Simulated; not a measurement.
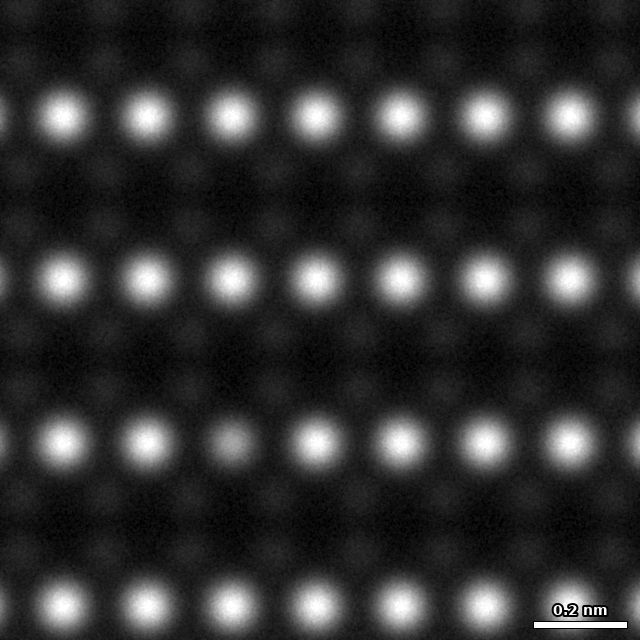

Z-contrast image of ThSi2 (P6/mmm, No. 191) along [102]. Simulation: incoherent imaging, intensity Z^1.7 per atom, probe width 0.71 Å, thin sample. The probe carries 15 % of its weight in a tail 2.5 times as wide. The display is stretched by a gamma of 0.65; percentages refer to the linear signal. Shot noise was added.

The sample is 2 repeats (18.6 Å) thick. One point defect was put into the perfect crystal, without relaxing the atoms around it. Brightness is counted from the darkest point of the image. Host structure: the geometry relaxed at fixed volume with DFT PBE, scalar-relativistic, plane waves, PAW.

Q: Where is the defect (in Å from the left and the top edge), and what does its contrast suggest?

A: At about 5 Å from the left and 10 Å from the top. The column is dimmer, which points to a vacancy or a lighter atom. The column holds 2 atoms (Th) through the sample, and one Th atom is missing, so its peak drops to about 50 % of that of its equals.

The PBE fixed-volume relaxation behind this (3 atoms in its input) needed 6.2 s of wall time on 2 threads (processor not recorded). The program was a development build.
